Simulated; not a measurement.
System: Tl, space group Pm-3m (No. 221).

The given structure:
```
Tl
1.0
     3.13944    0.00000    0.00000
     0.00000    3.13944    0.00000
     0.00000    0.00000    3.13944
Tl
1
Direct
  0.00000 0.00000 0.00000
```

Input of one of the runs behind the figure:
```
crystal:
  lattice:
    - [3.0970122929, 0.0, 0.0]
    - [0.0, 3.0970122929, 0.0]
    - [0.0, 0.0, 3.0970122929]
  atoms:
    - { symbol: Tl, position: [0.0, 0.0, 0.0] }
hamiltonian:
  xc: pbesol
  pseudopotentials:
    kind: paw
    paw:
      Tl: "pseudopotentials/Tl.paw"
basis:
  ecutwfc: 420
  fft_grid_basis: typed
kpoints:
  mp_grid: { grid: [11, 11, 11], shift: [0, 0, 0] }
magnetization:
  spin_polarized: false
scf:
  occupations: { method: fermi_dirac, width: 0.1 }
  lower_state_search: "off"
output:
  stress: true
```

Calculation: plane-wave DFT, scalar-relativistic PAW made under PBE with cores redone for the functional, no dispersion; the given relaxed cell is scaled uniformly, energy at zero smearing counts from the unscaled cell, pressure at the given Fermi-Dirac smearing is positive in compression. Level: PBEsol, no spin polarisation.

- wave cutoff: 420 eV
- smearing width: 0.1 eV
- k mesh: 11×11×11

V(given) is 30.94 Å³/atom.

Predict the energy change per atom against V/V(given). The V/V(given) takes the values 0.88, 0.92, 0.96, 1.00, 1.04, 1.08, 1.12.

A third-order Birch–Murnaghan fit gives V0 = 31.10 Å³/atom, B0 = 31 GPa and B′ = 5.4. The energy change per atom is 61.72 meV at V/V(given) 0.88 and 31.14 meV at 1.12; the lowest computed point is at V/V(given) 1.00 (0.00 meV).

```
V/V(given)  energy change per atom (meV)
      0.88                         61.72
      0.92                         25.87
      0.96                          6.57
      1.00                          0.00
      1.04                          3.32
      1.08                         14.28
      1.12                         31.14
```

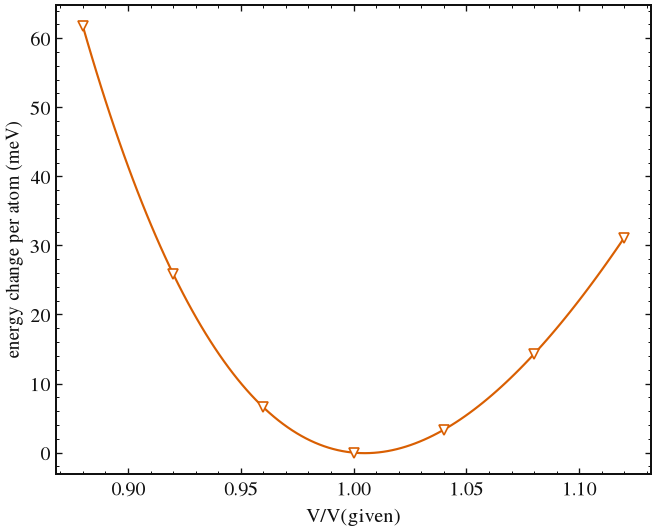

Cost: 7 timed runs behind this (PBEsol equation of state) took 0.57 to 0.79 s of wall time each (median 0.59 s), on 2 threads (processor not recorded). The program was a development build.
